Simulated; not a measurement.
System: diamond-type Si, space group Fd-3m (No. 227), 2 atoms in the primitive cell, relaxed with r2SCAN; unstrained, cubic a = 5.444 Å. The cell is sheared in the xy plane (engineering strain), and the atoms are relaxed again with r2SCAN. Points keep the names of the unstrained cell; those that the strain makes unlike carry their directions on the cubic axes x, y, z. Method: r2SCAN, built-in PAW set, no spin polarisation, no spin-orbit coupling, 8×8×8 k mesh, 500 eV cutoff.

At 0 % the lowest conduction levels at the points plotted lie 0.92 eV (X [001]), 0.92 eV (X [100]/[010]) and 2.74 eV (Γ) above the valence top at Γ.

> How does each level move from −3 % to +4.31 %?

X [001] goes from 0.55 through a maximum of 0.92 eV near 0 % to 0.38 eV, X [100]/[010] goes from 0.77 through a maximum of 0.92 eV near 0 % to 0.71 eV and Γ goes from 2.42 through a maximum of 2.74 eV near 0 % to 2.28 eV. Unstrained, the X points are equivalent. At +4.31 % the lowest conduction level is 0.38 eV at X [001] and 0.71 eV at X [100]/[010] above the valence top, a splitting of 0.32 eV, or 75 meV for each 1 % of strain on average.

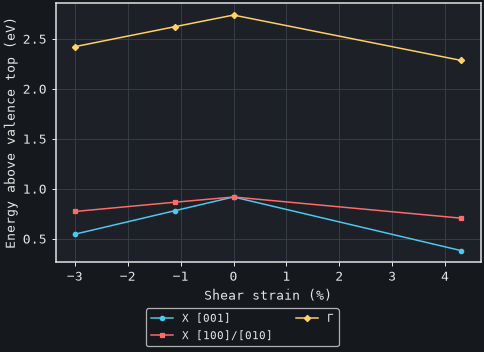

Lowest conduction level at each named k point, counted from the valence-band top at Γ.

| strain | X [001] (eV) | X [100]/[010] (eV) | Γ (eV) |
| --- | --- | --- | --- |
| −3 % | 0.55 | 0.77 | 2.42 |
| −1.11 % | 0.78 | 0.87 | 2.62 |
| 0 % | 0.92 | 0.92 | 2.74 |
| +4.31 % | 0.38 | 0.71 | 2.28 |

The smallest gap over all k points computed is 0.54, 0.73, 0.77 and 0.38 eV in turn; it lies up to 0.15 eV under the lowest value plotted. The strain splits the threefold valence top at Γ, and levels count from its highest part. The PAW data sets were made with another functional. LDA, GGA and most meta-GGA functionals understate gaps. The cell was built by a generator and needn't be a form met in nature.

Timing: 4 timed runs behind this (r2SCAN single point; inputs of 2 atoms) needed 1.1 to 3.7 s of wall time each, on 2 to 4 threads of AMD EPYC 7R13 (Zen 3) or Intel Xeon at 2.5 GHz (Skylake/Cascade Lake), where recorded. Launch command of the longest: `dft run input.yaml --threads 4 --pin off --max-ram 4608MiB --backend cpu --events-out ev --progress --plain --runs-dir out`. Some hosts were shared, and the program was a development build.
